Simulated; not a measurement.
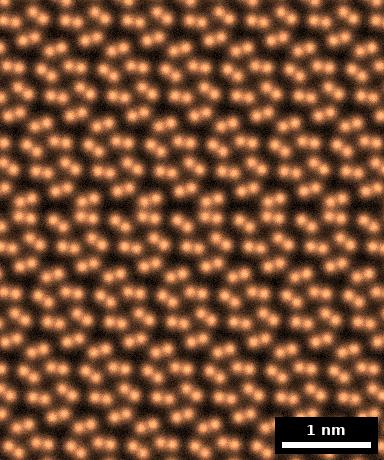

iDPC-like image of SiP (C2/m, No. 12) along [010]. Simulated as the projected potential of neutral atoms (B = 0.5 Å²) blurred by a 0.66 Å probe, the thin-sample limit of integrated differential phase contrast. The display is stretched by a gamma of 0.65; percentages refer to the linear signal. Shot noise was added.

One planar defect was built into the perfect crystal by geometry alone, without relaxation. Host structure: the geometry relaxed (final pressure about 5 GPa) with DFT, PAW plane waves, pbe; the starting structure was generated, so it need not be a known form of this composition.

**Where does the periodic pattern break, and how?**

A planar fault (a stacking fault or antiphase boundary) runs horizontally about 24 Å below the top edge. The part above it is shifted along the boundary by 1/3 of the 7.13 Å repeat of the rows (2.4 Å to the right, the same as 4.8 Å to the left); both parts keep the same orientation.

Cost: the run behind this (12 atoms in its input) took 37 s (wall time) on 2 threads of Intel Xeon Platinum 8375C (Ice Lake). The host was shared, so the time is rough. The program was a development build.
